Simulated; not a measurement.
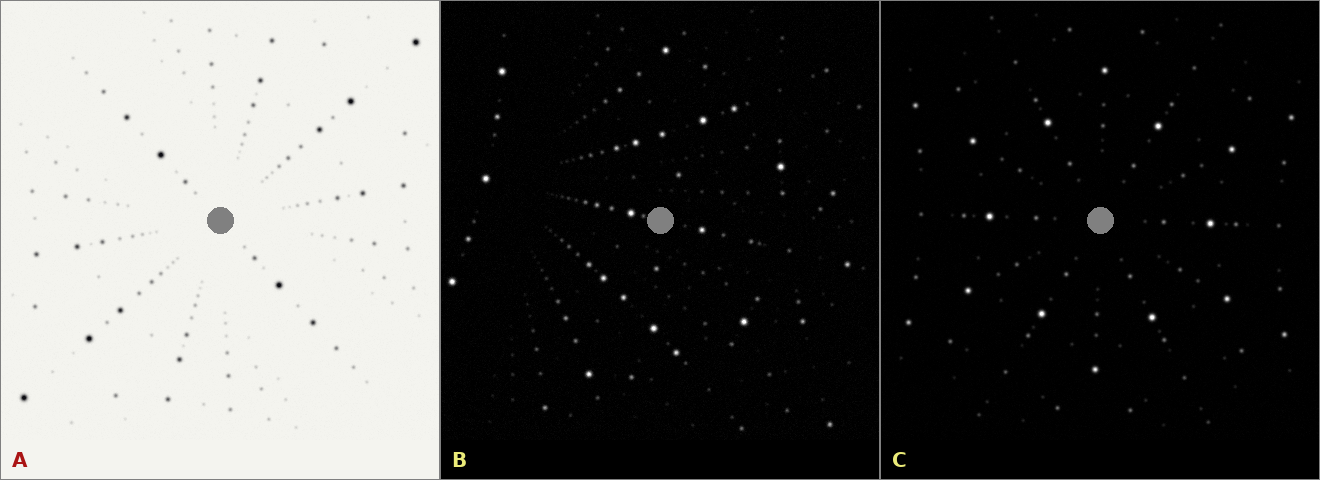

Simulated back-reflection Laue patterns (white X-rays, 0.45 to 2.2 Å, flat plate covering ±45° about the beam, kinematic intensities, seen from the source). Crystal: Ir, space group P6/mmm (No. 191), a = 4.336 Å, c = 2.669 Å (hexagonal axes). Structure: the end point of a relaxation with DFT PBEsol, scalar-relativistic, plane waves, PAW; the starting structure was generated, so it need not be a known form of this composition.

```cif
data_structure
_symmetry_space_group_name_H-M 'P6/mmm'
_symmetry_Int_Tables_number 191
_cell_length_a 4.3356
_cell_length_b 4.3356
_cell_length_c 2.6686
_cell_angle_alpha 90.000
_cell_angle_beta 90.000
_cell_angle_gamma 120.000
_cell_volume 43.44
loop_
_atom_site_label
_atom_site_type_symbol
_atom_site_symmetry_multiplicity
_atom_site_Wyckoff_symbol
_atom_site_fract_x
_atom_site_fract_y
_atom_site_fract_z
_atom_site_occupancy
Ir1 Ir 1 a 0.00000 0.00000 0.00000 1
Ir2 Ir 2 d 0.33333 0.66667 0.50000 1
```

### The directions [001], [210], [211] point towards the source, in some order. Which is which?

A: [210], symmetry 2mm (a twofold axis with two mirror lines). B: [211], symmetry m (one mirror line). C: [001], symmetry 6mm (a sixfold axis with mirror lines). The Laue class is 6/mmm.

Run time: the PBEsol cell relaxation behind this (3 atoms in its input) took 85 s (wall time) on one thread (processor not recorded). The program was a development build.
